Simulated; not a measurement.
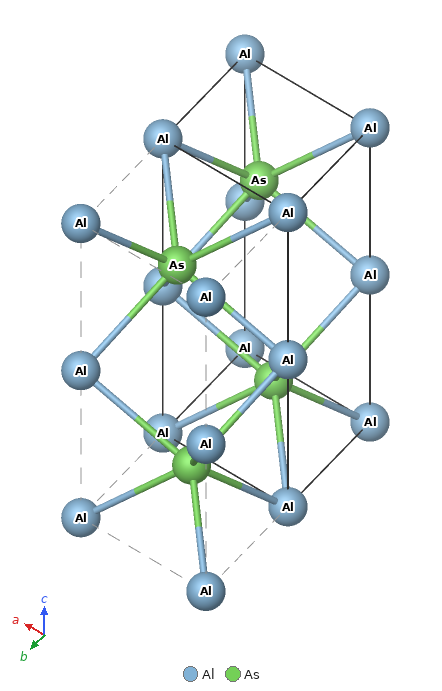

The image is a ball-and-stick drawing of a crystal, viewed from a general direction. A 1×2×1 array of cells is drawn; the simulation cell has the solid edges.

Input used:
```yaml
crystal:
  lattice:
    - [3.7579709011, 0.0, 0.0]
    - [-1.8789854506, 3.254498267, 0.0]
    - [0.0, 0.0, 5.9068880473]
  atoms:
    - { symbol: Al, position: [0.0, 0.0, 0.0] }
    - { symbol: Al, position: [0.0, 0.0, 0.5] }
    - { symbol: As, position: [0.3333333333, 0.6666666667, 0.25] }
    - { symbol: As, position: [0.6666666667, 0.3333333333, 0.75] }
kpoints:
  mp_grid: { grid: [12, 12, 4] }
  band_path:
    path:
      - [[0.0, 0.0, 0.0], [0.5, 4.166191470575e-19, 0.0], [0.3333333333333, 0.3333333333333, 0.0], [0.0, 0.0, 0.0], [0.0, 0.0, 0.5], [0.5, 4.166191470575e-19, 0.5], [0.3333333333333, 0.3333333333333, 0.5], [0.0, 0.0, 0.5]]
      - [[0.5, 4.166191470575e-19, 0.5], [0.5, 4.166191470575e-19, 0.0]]
      - [[0.3333333333333, 0.3333333333333, 0.5], [0.3333333333333, 0.3333333333333, 0.0]]
    npoints: 10
hamiltonian:
  xc: pbe
scf:
  occupations: { method: fermi_dirac, width: 0.02 }
  n_extra_bands: 5
output:
  forces: true
  stress: true
  eigenvalues: true
```
Run as:
```sh
dft run input.yaml --threads 2 --pin off --max-ram 2211MiB --backend cpu --events-out ev --progress --plain --runs-dir out
```

Setup: unnamed code, DFT, PBE, plane waves, PAW; an energy cutoff of 420 eV, k-points on a 12×12×4 grid, Fermi-Dirac smearing of 0.02 eV, no spin polarisation.

### What does the calculation say: metal or gapped?

No gap: in this calculation bands cross the Fermi level.

### What is the pressure at this volume?

The computed pressure is 2.4 GPa (compressed: it would expand).

The model was built from a structure type filled with these elements by a generator (whether the compound takes this form wasn't checked). Earlier steps of the study may have refined or changed the cell and positions. The program was used for an electronic-structure calculation on it.

The PBE band structure behind this (4 atoms in its input) took 3.8 s of wall time on 2 threads (processor not recorded). The program was a development build.
